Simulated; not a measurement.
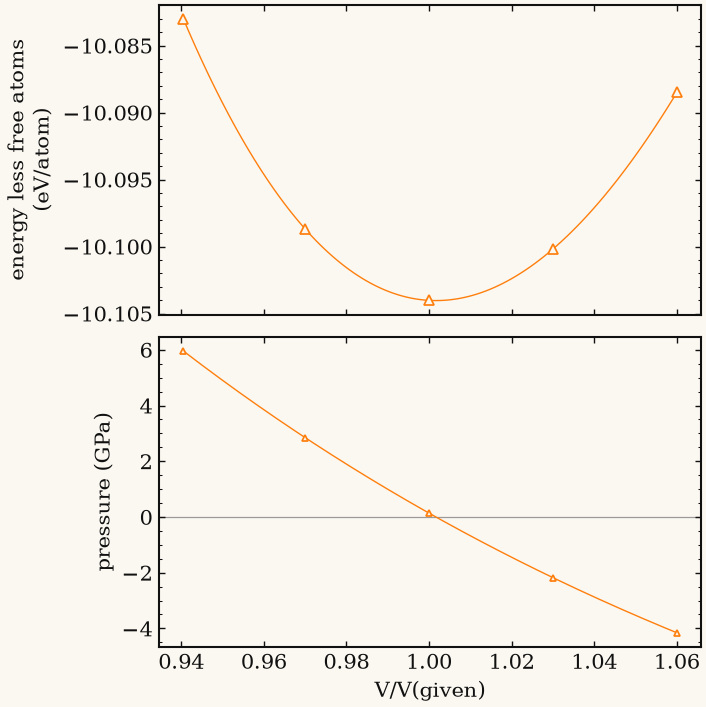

The plot gives the computed energy less free atoms and pressure against V/V(given) for EuN, space group F-43m (No. 216) (cell built by us, not taken from a database).

Cell as given: a = 3.810 Å, b = 3.810 Å, c = 3.810 Å, α = 60.00°, β = 60.00°, γ = 60.00°; 2 atoms.

How it was computed, with an electronic-structure code: periodic Kohn-Sham DFT of a crystal at fixed atoms, scaled to the stated factor times the given cell; pressure positive in compression, energy less spherical unpolarised free atoms. Level: PBE, collinear spin. The state reached is ferromagnetic.

- method: all-electron LAPW
- relativity: scalar
- k mesh: 12×12×12
- occupations: Fermi–Dirac
- smearing width: 0.08 eV
- basis error target: 0.25 (meV/atom)
- nucleus: Gaussian

V(given) is 19.56 Å³/atom.

### What equilibrium volume and bulk modulus follow from the curve?

A third-order Birch–Murnaghan fit gives V0 = 19.59 Å³/atom, B0 = 82.7 GPa and B′ = 4.2.

### What does the pressure do across the range?

It falls from 6.0 GPa at V/V(given) 0.941 to −4.2 GPa at 1.060, and changes sign near 1.002.

Note: no spin-orbit coupling on heavy atoms; open f shell, the state may not be the lowest.

Timing: 5 timed runs behind this (inputs of 2 atoms) needed 1.8 to 1.9 min of wall time each (median 1.8 min), on one thread (processor not recorded). Launch command: `dft run input.yaml --threads 1 --pin off --max-ram 3072MiB --backend cpu --events-out ev --progress --plain --runs-dir out`. The program was a development build.
